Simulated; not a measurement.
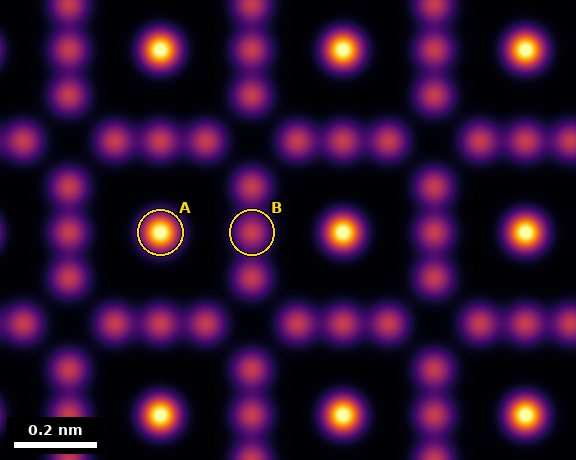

Dark-field STEM-like image of Co (Pm-3n, No. 223) along [001]. Simulation: incoherent imaging, intensity Z^1.8 per atom, probe width 0.74 Å, thin sample. The probe carries 15 % of its weight in a tail 2.5 times as wide. Atomic positions: the geometry relaxed with DFT, r2SCAN, plane waves (500 eV) with PAW, scalar-relativistic; the starting structure was generated, so it need not be a known form of this composition.

```cif
data_structure
_symmetry_space_group_name_H-M 'Pm-3n'
_symmetry_Int_Tables_number 223
_cell_length_a 4.4384
_cell_length_b 4.4384
_cell_length_c 4.4384
_cell_angle_alpha 90.000
_cell_angle_beta 90.000
_cell_angle_gamma 90.000
_cell_volume 87.44
loop_
_atom_site_label
_atom_site_type_symbol
_atom_site_symmetry_multiplicity
_atom_site_Wyckoff_symbol
_atom_site_fract_x
_atom_site_fract_y
_atom_site_fract_z
_atom_site_occupancy
Co1 Co 2 a 0.00000 0.00000 0.00000 1
Co2 Co 6 c 0.25000 0.00000 0.50000 1
```

What lies under each ring?

A: Co (2 Co per 4.44 Å along the beam; the brightest kind). B: Co (1 Co per 4.44 Å along the beam; about 50 % of the brightest peak). Brightness is counted from the darkest point of the image.

The r2SCAN relaxation behind this (8 atoms in its input) took 5.1 min of wall time on 2 threads (processor not recorded). The program was a development build.
